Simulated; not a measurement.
**Ru: 6 runs along one coordinate**

System: Ru (Pm-3m, 1 atom in the cell).
Method: DFT, r2SCAN, plane waves (500 eV) with PAW, scalar-relativistic, spin-polarised.

The 6 runs differ only in the geometry, by an even scaling of the cell at fixed fractional positions.

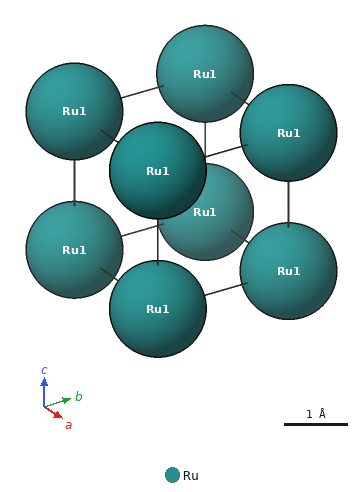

Figure 1. The structure of run 4 (spheres-only view of the cell of the calculation, seen at an oblique angle; atoms are numbered from 1 in the order of the input).

### Input of run 4
```yaml
crystal:
  lattice:
    - [2.4904132376, 0.0, 0.0]
    - [0.0, 2.4904132376, 0.0]
    - [0.0, 0.0, 2.4904132376]
  atoms:
    - { symbol: Ru, position: [0.0, 0.0, 0.0], spin: 1.0 }
hamiltonian:
  xc: r2scan
  pseudopotentials:
    kind: paw
    paw:
      Ru: "pseudopotentials/Ru.paw"
basis:
  ecutwfc: 500
  fft_grid_basis: typed
kpoints:
  mp_grid: { grid: [14, 14, 14], shift: [0, 0, 0] }
magnetization:
  spin_polarized: true
scf:
  occupations: { method: fermi_dirac, width: 0.05 }
  lower_state_search: "off"
output:
  stress: true
```

Command:
```bash
dft run input.yaml --threads 2 --pin off --max-ram 6144MiB --backend cpu --events-out ev --progress --plain --runs-dir out
```

Run 5 differs from it as follows:
```diff
-    - [2.4904132376, 0.0, 0.0]
-    - [0.0, 2.4904132376, 0.0]
-    - [0.0, 0.0, 2.4904132376]
+    - [2.5231855911, 0.0, 0.0]
+    - [0.0, 2.5231855911, 0.0]
+    - [0.0, 0.0, 2.5231855911]
```

### Results, with one run withheld

| run | volume per atom (Å³) | free energy per atom, from the lowest run given (meV) | pressure (GPa) |
| --- | --- | --- | --- |
| 1 | 13.592 | 215.71 | 41.71 |
| 2 | 14.210 | 89.01 | 24.65 |
| 3 | 14.828 | 21.10 | 11.08 |
| 4 | 15.446 | 0.00 | 0.27 |
| 5 | 16.064 | ? | ? |
| 6 | 16.682 | 61.92 | −15.15 |

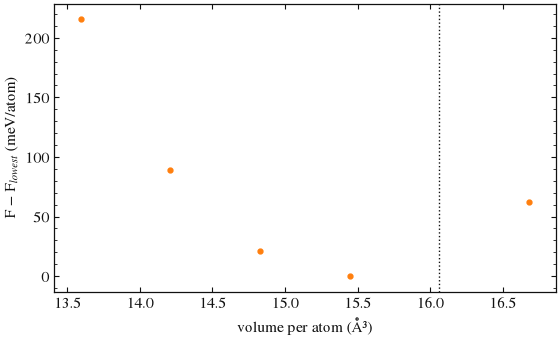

Figure 2. Free energy per atom of the runs given; the dotted line marks run 5.

What should run 5 give?

A cubic polynomial in V^(−2/3) (the Birch–Murnaghan form), fitted to the 5 runs given, misses them by at most 0.02 meV per atom. With x = V^(−2/3) − 0.16522 Å⁻², it reads F = 17.039 + 8330.6 x + 1.0252e+06 x² + 2.0718e+06 x³ (meV per atom). At run 5 it gives 16.11 meV per atom, and the run itself gives 16.15. The slope of the fit gives a pressure −dF/dV of −8.32 GPa there, and the run prints −8.32 GPa. The fit has its minimum at 15.464 Å³ per atom, where V d²F/dV² gives 239 GPa: the bulk modulus at this level, since symmetry fixes the shape and the positions.

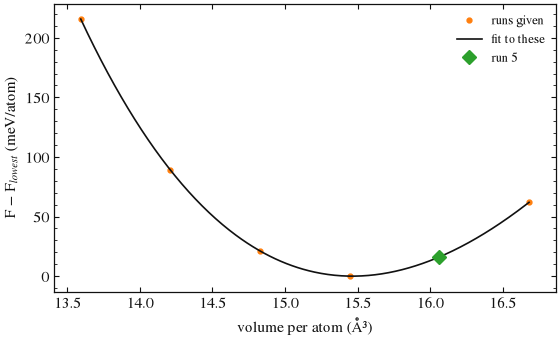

Figure 3. The fit and the withheld run.

### Output, shortened to warnings, some set-up lines, iterations and results (run 5)
```
WARN: the starting moments were not kept: the SCF closed with an absolute magnetisation of 1.3e-4 μB, where they sum to 1 μB in size (1 site). That is at most 0.1 of that sum. Measured as dr2_m measures the in/out step, that magnetisation stands 9.9e-9 eV from none, at or under the dr2_threshold of 1.0e-7 eV: it is no larger than a step whose dr2_m would equal this threshold. The system may hold …
Basis set: ecut = 500 eV, 437 PW (Γ), exchange–correlation on 80×80×80 points (64 copies of the dense FFT grid, shifted against one another)
Symmetry: 48 space group operations
k-points: 120 of 2744
Initial density: superposition of atomic densities (chi_scale 0.1, normalization cell)
[...]
SCF iter   1: F=-5889.072287 eV  HF=-5889.692851 eV  |F-HF|=6.21e-1  |Δ(HF+E_count)|=         —  Δρ=6.49e-2 (↑6.49e-2 ↓2.63e-2)  dr2=1.01e0  dr2_τ=1.67e-2  dr2_m=1.31e-1  …
SCF iter   2: F=-5889.354614 eV  HF=-5889.519072 eV  |F-HF|=1.64e-1  |Δ(HF+E_count)|=   1.74e-1  Δρ=4.31e-2 (↑4.31e-2 ↓1.82e-2)  dr2=3.85e-1  dr2_τ=4.92e-3  dr2_m=7.29e-2  …
SCF iter   3: F=-5889.504283 eV  HF=-5889.468722 eV  |F-HF|=3.56e-2  |Δ(HF+E_count)|=   5.04e-2  Δρ=1.75e-2 (↑1.75e-2 ↓1.72e-2)  dr2=1.15e-2  dr2_τ=2.91e-3  dr2_m=3.97e-2  …
SCF iter   4: F=-5889.507520 eV  HF=-5889.496330 eV  |F-HF|=1.12e-2  |Δ(HF+E_count)|=   2.76e-2  Δρ=1.59e-2 (↑1.04e-2 ↓1.59e-2)  dr2=4.99e-3  dr2_τ=7.12e-4  dr2_m=2.48e-2  …
SCF iter   5: F=-5889.511686 eV  HF=-5889.503665 eV  |F-HF|=8.02e-3  |Δ(HF+E_count)|=   7.34e-3  Δρ=1.09e-2 (↑1.09e-2 ↓1.07e-2)  dr2=2.15e-5  dr2_τ=4.25e-4  dr2_m=1.72e-2  …
[... 14 lines ...]
SCF iter  20: F=-5889.523403 eV  HF=-5889.523399 eV  |F-HF|=4.11e-6  |Δ(HF+E_count)|=   2.52e-5  Δρ=4.16e-5 (↑4.11e-5 ↓4.16e-5)  dr2=2.99e-9  dr2_τ=2.67e-8  dr2_m=2.50e-7  …
SCF iter  21: F=-5889.523412 eV  HF=-5889.523411 eV  |F-HF|=4.71e-7  |Δ(HF+E_count)|=   1.23e-5  Δρ=6.24e-6 (↑4.57e-6 ↓6.24e-6)  dr2=1.36e-9  dr2_τ=1.16e-10  dr2_m=3.76e-9  …
SCF iter  22: F=-5889.523412 eV  HF=-5889.523412 eV  |F-HF|=1.48e-7  |Δ(HF+E_count)|=   8.93e-7  Δρ=8.23e-6 (↑8.23e-6 ↓3.94e-6)  dr2=1.73e-9  dr2_τ=3.91e-10  dr2_m=4.33e-9  …
SCF iter  23: F=-5889.523412 eV  HF=-5889.523412 eV  |F-HF|=3.62e-9  |Δ(HF+E_count)|=   1.52e-7  Δρ=4.87e-7 (↑4.87e-7 ↓3.93e-7)  dr2=2.40e-11  dr2_τ=1.54e-12  dr2_m=3.98e-12  …
SCF 1 converged in 23 iterations: F = -5889.523412 eV  dr2 = 2.40e-11
this state was not tested for a lower state beside it, because the mixer in use, unlike msr1, does not test its closes by its own steps (another_mixer; see scf.mixing.algorithm and scf.lower_state_search)
SCF converged after 23 iterations
Magnetization: -0.0001 μB (7.9999 up, 8.0001 down)
Absolute magnetization: 0.0001 μB (∫|ρ↑−ρ↓|, with the PAW one-centre terms)
Spin contamination: 0.0000 ħ² per cell (⟨S²⟩ above its minimum at these occupations)
Per-site moments (μB) at R_I (Å): [(-0.00012135459862610353, 1.04081405632875)]
Free energy (F): -5889.523412 eV
Harris-Foulkes:  -5889.523412 eV  (|F-HF|=3.62e-9)
Internal energy: -5889.510088 eV  (E = F + TS)
E sigma→0 (E₀):  -5889.516750 eV
Entropy (-TS):   -0.013324 eV (-13.324 meV/atom)
Fermi energy:    19.203281 eV
--- Per-component energies (eV) ---
  E_band       = -131.012591
  E_kinetic    = 514.801376
  E_local      = -1513.002920  (includes V_loc(G=0)·N_el)
  E_nonlocal   = 345.545315
  E_hartree    = 499.073645
  E_xc         = -182.936729
  E_vxc        = -264.908720  (∫ρ·V_xc dr)
  E_paw        = -3480.070596  (= ΣΔE_a)
  E_vpaw       = -230.302422  (= ΣTr[D̂ρ^β])
  E_aug_tail   = 0.000092  (compensation charges beyond the density's cutoff)
  E_vtau       = 18.707341  (kinetic-family band-sum trace: ∫τ·v_τ [+ j·A + Jᵃ·Aᵃ] dr)
  E_ewald      = -2072.609316
  E_core_change = -0.310956  (= ΣΔE_core)
  E_smearing   = -0.013324  (= −TS)
  E_closure    = 0.000000  (closes the sum)
  Σ components = -5889.523412   (vs F -5889.523412, Δ=0.00e0)
--- Stress (GPa, compression-positive) ---
       -8.324639       0.000000      -0.000000
        0.000000      -8.324639       0.000000
       -0.000000       0.000000      -8.324639
  P = ⅓ Tr σ = -8.3246 GPa (-83.246 kbar)
```

Warnings of the run: some starting moments were not kept; the state was not tested for a lower one.

Cost: 6 timed runs behind this (r2SCAN equation of state) needed 7.9 to 14 s of wall time each (median 8.6 s), on 2 threads of Arm Neoverse V1. The hosts were shared, so the times are rough. The program was a development build.
